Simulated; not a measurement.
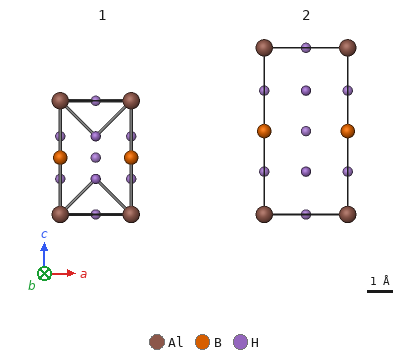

Two geometries of crystalline AlBH6 (built on the AlSiNi6-123 type type), drawn at one scale. One is the start of a relaxation, the other its converged end. Style: ball-and-stick. Shown: the cell of the calculation, along the b axis.

These are results of DFT, PBEsol, plane waves, PAW, not measurements. Settings: plane-wave cutoff 420 eV; k-point mesh 6 × 6 × 4; occupations fermi dirac; smearing width 0.03 eV; no spin polarisation; cell and atoms relaxed; force threshold 0.01 eV/Å; at most 120 steps.

> Which of the two is the end point?

Structure 1 is the relaxed one. The energy falls by 675 meV per atom in 12 accepted moves (15 points after the start). Largest force component: 0.18 eV/Å at the start, 0.00013 eV/Å at the end. Pressure: −21.63 GPa at the start and −0.01 GPa at the end. The line search rejected the trial step at point 10 of the run, counted from 0. The SCF was repeated twice at an unchanged geometry on a basis and grid sized afresh for the cell, which shifted the energy by 1.6 meV per atom at most. The largest moves relative to the cell, 0.26 Å, are those of H atoms. B and Al stay in place. Cell: a = b 3.404 → 2.893 Å (−15.0 %), c 6.795 → 4.636 Å (−31.8 %). Volume −50.7 %. Among the contacts that change: Al–B 3.397 → 2.318 Å, Al–H 2.438 → 2.047 Å, Al–H 2.407 → 2.046 Å. New near contacts form, among them: Al–B (3.40 → 2.32 Å). The space group stays P4/mmm (No. 123).

Timing: the PBEsol relaxation behind this (8 atoms in its input) took 8.5 s of wall time on 4 threads of Arm Neoverse V1, with a peak memory of 0.36 GiB. Command: `dft run input.yaml --threads 4 --pin off --max-ram 4608MiB --backend cpu --events-out ev --progress --plain --runs-dir out`. The host was shared, and the program was a development build.
